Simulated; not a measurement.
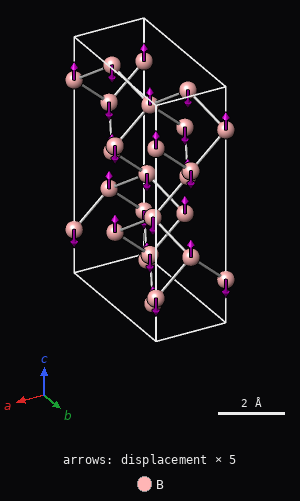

This is a relaxation of crystalline B (a generated structure, set up in Fddd) (coarse preliminary run). The starting structure is drawn; purple arrows show the displacements (the part carried along by the change of the cell is left out), magnified 5 times.

Style: ball-and-stick. Shown: the conventional cell (4 times the calculation's cell), from a free direction. Lengths and directions refer to the drawn axes.

These are results of DFT PBE, scalar-relativistic, plane waves, PAW, not measurements.

Input file:
```yaml
crystal:
  lattice:
    - [0.0, 2.5500521, 4.11257371]
    - [1.23077064, 0.0, 4.11257371]
    - [1.23077064, 2.5500521, 0.0]
  atoms:
    - { symbol: B, position: [0.81733054, 0.81733054, 0.18266946] }
    - { symbol: B, position: [0.06733054, 0.06733054, 0.43266946] }
    - { symbol: B, position: [0.18266946, 0.18266946, 0.81733054] }
    - { symbol: B, position: [0.43266946, 0.43266946, 0.06733054] }
basis:
  ecutwfc: 420
kpoints:
  mp_grid: { grid: [8, 8, 8] }
hamiltonian:
  xc: pbe
scf:
  occupations: { method: gaussian, width: 0.1 }
  lower_state_search: "off"
output:
  forces: true
  stress: true
  eigenvalues: true
relax:
  adjacent_minimum: "off"
  f_tol: 0.04
  max_steps: 70
  cell: { stress_tol: 0.4 }
```

Command:
```bash
dft run input.yaml --threads 1 --pin off --max-ram 2560MiB --backend cpu --events-out ev --progress --plain --runs-dir out
```

Describe the change and its energy.

Over 12 accepted moves (15 points after the start) the energy falls by 835 meV per atom. The largest force component goes from 1.3 to 0.00045 eV/Å. The pressure goes from 47.94 to 0.00 GPa. The line search rejected the trial step at point 8 of the run, counted from 0. At 2 points the geometry stayed and the basis and grid were re-selected for the new cell (energy shift of 19.5 meV per atom at most each time). The largest moves relative to the cell, 0.13 Å, are those of B1, B2, B3 and B4. B1 goes along +c. The drawn cell changes as follows: a 2.462 → 1.852 Å (−24.7 %), b 5.100 → 5.825 Å (+14.2 %), c 8.225 → 10.080 Å (+22.5 %); the volume changes by +5.3 %. Near-neighbour distances that change, for instance: B1–B1 2.462 → 1.852 Å, B1–B3 1.656 → 1.867 Å, B1–B4 1.704 → 1.773 Å. Among the angles between lasting bonds that change: B4–B2–B4 96.0° → 59.5°, B3–B2–B4 96.0° → 108.1°, B3–B2–B3 112.3° → 119.1°. The space group stays Fddd (No. 70). Cost: 48 s on 1 thread of Intel(R) Xeon(R) Processor, with other jobs on the host, peak memory 0.36 GiB.
